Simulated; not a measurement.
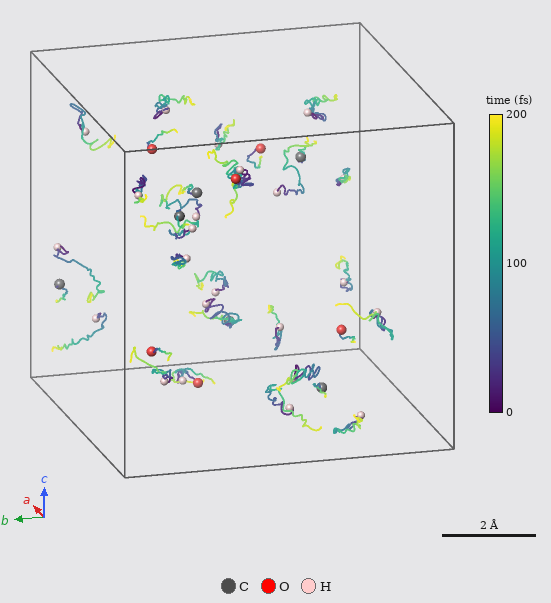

A Born-Oppenheimer molecular dynamics run of a periodic cell with 6 CH3OH at 0.794 g/cm³, 200 fs long. It starts from the last geometry of an earlier run, with fresh velocities. Lines trace each atom's path, coloured by time; spheres stand at the starting positions. Seen from a free direction in the simulation cell.

Level of theory: DFT PBE-D3(BJ), scalar-relativistic, plane waves, PAW. Run with plane-wave cutoff 420 eV; k-point mesh 1 × 1 × 1; Fermi-Dirac smearing 0.05 eV; low-accuracy preset; Langevin thermostat (NVT); set temperature 300 K; time step 0.5 fs; friction 0.02 per fs.

Input
```yaml
accuracy: low
crystal:
  lattice:
    - [7.380323, 0.0, 0.0]
    - [0.0, 7.380323, 0.0]
    - [0.0, 0.0, 7.380323]
  atoms:
    - { symbol: C, position: [0.92405242, 0.93469958, 0.30425847] }
    - { symbol: O, position: [1.11652108, 0.88552083, 0.34142781] }
    - { symbol: H, position: [0.86852352, 0.95631107, 0.43656826] }
    - { symbol: H, position: [1.15843297, 0.83514426, 0.23256127] }
    - { symbol: H, position: [0.91498699, 1.07305553, 0.23692132] }
    - { symbol: H, position: [0.84979363, 0.84551537, 0.21356526] }
    - { symbol: C, position: [0.42340436, 0.66023349, 0.71466248] }
    - { symbol: O, position: [0.4745736, 0.78196506, 0.84324577] }
    - { symbol: H, position: [0.2980854, 0.70959913, 0.64796027] }
    - { symbol: H, position: [0.55825949, 0.71557134, 0.93185506] }
    - { symbol: H, position: [0.52183926, 0.63471518, 0.60846068] }
    - { symbol: H, position: [0.39848618, 0.53740106, 0.78037316] }
    - { symbol: C, position: [0.0098521, 0.8314234, 0.78515563] }
    - { symbol: O, position: [0.00940014, 0.66040581, 0.88473185] }
    - { symbol: H, position: [-0.13009495, 0.87190258, 0.78309264] }
    - { symbol: H, position: [0.13031539, 0.61261665, 0.8704484] }
    - { symbol: H, position: [0.08694647, 0.93386783, 0.83442647] }
    - { symbol: H, position: [0.04704597, 0.79920266, 0.64071986] }
    - { symbol: C, position: [0.69953692, 0.48252004, 0.21935885] }
    - { symbol: O, position: [0.6962761, 0.57899504, 0.03998588] }
    - { symbol: H, position: [0.64396939, 0.34504558, 0.20708506] }
    - { symbol: H, position: [0.82712487, 0.58817756, 0.00756123] }
    - { symbol: H, position: [0.84074492, 0.48454102, 0.26524898] }
    - { symbol: H, position: [0.62233932, 0.57541681, 0.30466772] }
    - { symbol: C, position: [0.2069217, 0.34230631, 0.15491569] }
    - { symbol: O, position: [0.31735605, 0.25127299, 0.29072354] }
    - { symbol: H, position: [0.30122343, 0.4131456, 0.07036491] }
    - { symbol: H, position: [0.25362157, 0.16057918, 0.35640429] }
    - { symbol: H, position: [0.11881393, 0.24864206, 0.089254] }
    - { symbol: H, position: [0.13307014, 0.45193588, 0.21423751] }
    - { symbol: C, position: [0.71932109, 0.26033856, 0.69851422] }
    - { symbol: O, position: [0.90484242, 0.32884147, 0.67301169] }
    - { symbol: H, position: [0.70888655, 0.13090348, 0.62404498] }
    - { symbol: H, position: [0.90929299, 0.45649294, 0.69573647] }
    - { symbol: H, position: [0.68971206, 0.24761052, 0.84204672] }
    - { symbol: H, position: [0.63431523, 0.3563819, 0.62385532] }
basis:
  ecutwfc: 420.0
kpoints:
  mp_grid: { grid: [1, 1, 1] }
hamiltonian:
  xc: pbe
  dispersion: d3bj
scf:
  occupations: { method: fermi_dirac, width: 0.05 }
  lower_state_search: "off"
md:
  timestep: 0.5
  n_steps: 400
  ensemble: nvt_langevin
  temperature: 300.0
  initial_velocities: maxwell_boltzmann
  seed: 216133
  friction: 0.02
```

Launched with:
```bash
dft run input.yaml --threads 1 --pin off --max-ram 3072MiB --backend cpu --events-out ev --progress --plain --runs-dir out
```

### How do the atoms move?

In the second half of the run the atoms are, in the root-mean-square, this far from where they began (common drift taken out): H 0.64 Å, O 0.40 Å, C 0.28 Å. The heavy atoms stay within a fraction of a molecule's size of their starting places; so short a run doesn't tell a liquid from a solid. Over the second half the temperature averages 314 K (spread ±24 K). The potential energy still changes at the end, so equilibrium isn't shown. The potential energy in the second half lies on average 4.6 meV per atom below the first frame.

Limits of the set-up: the program's low-accuracy preset was used; the periodic images lie only 7.4 Å apart, so the values are limited by the cell's size.

Run time: a run of the PBE-D3(BJ) dynamics calculation behind this (36 atoms in its input) took 11 min of wall time on one thread of Arm Neoverse V2. The host was shared, so the time is rough. The program was a development build.
